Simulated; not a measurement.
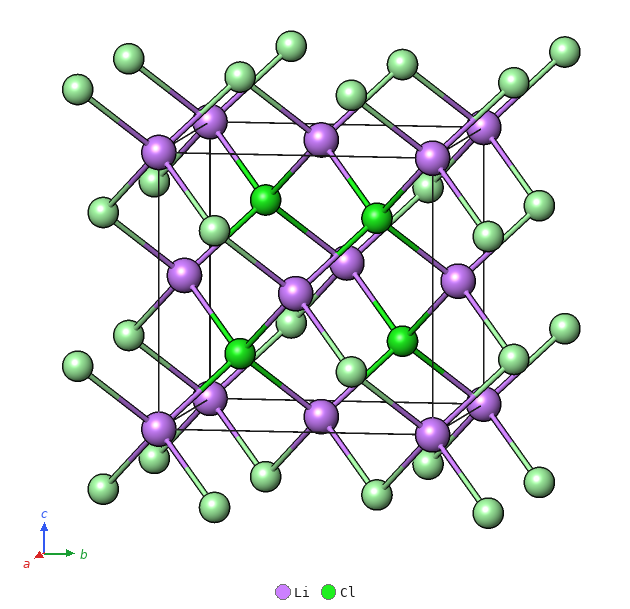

A ball-and-stick picture of a crystal structure, seen slightly off an axis. The edges of the conventional unit cell are marked. Neighbours across the faces are drawn wherever a bond reaches them, in fainter colours.

LiCl, zinc blende (sphalerite type), space group F-43m (No. 216), a = 5.686 Å, b = 5.686 Å, c = 5.686 Å, α = 90.00°, β = 90.00°, γ = 90.00°. The initial geometry was a structure type filled with these elements by a generator (whether the compound takes this form wasn't checked). The cell was then strained or its atoms displaced on purpose. A calculation with the program used it as input.

This one geometry was computed with an electronic-structure code (DFT, plane waves, PAW) at three levels of theory: PBE, HSE06 and r2SCAN. It was relaxed with r2SCAN and then strained.

**How does the band gap change with the level of theory?**

PBE: a gap of 5.66 eV, direct; r2SCAN: a gap of 6.30 eV, direct; HSE06: a gap of 6.97 eV, direct.

**Collect the results in a table.**

| level | cutoff (eV) | k-mesh of the run's cell | gap (eV) | pressure (GPa) |
| --- | --- | --- | --- | --- |
| PBE | 420 | 8×8×8 | 5.66 | -1.8 |
| HSE06 | 420 | 6×6×6 | 6.97 | -2.2 |
| r2SCAN | 500 | 8×8×8 | 6.30 | -2.4 |

Gaps are taken on the k-mesh, the band path or extra points of each run.

Wall-clock times with 2 atoms in the input: PBE single point, 0.64 s; r2SCAN single point, 1.3 s; HSE06 single point, 18 s. They ran on 4 threads (processor not recorded). This isn't a like-for-like benchmark. The program was a development build.
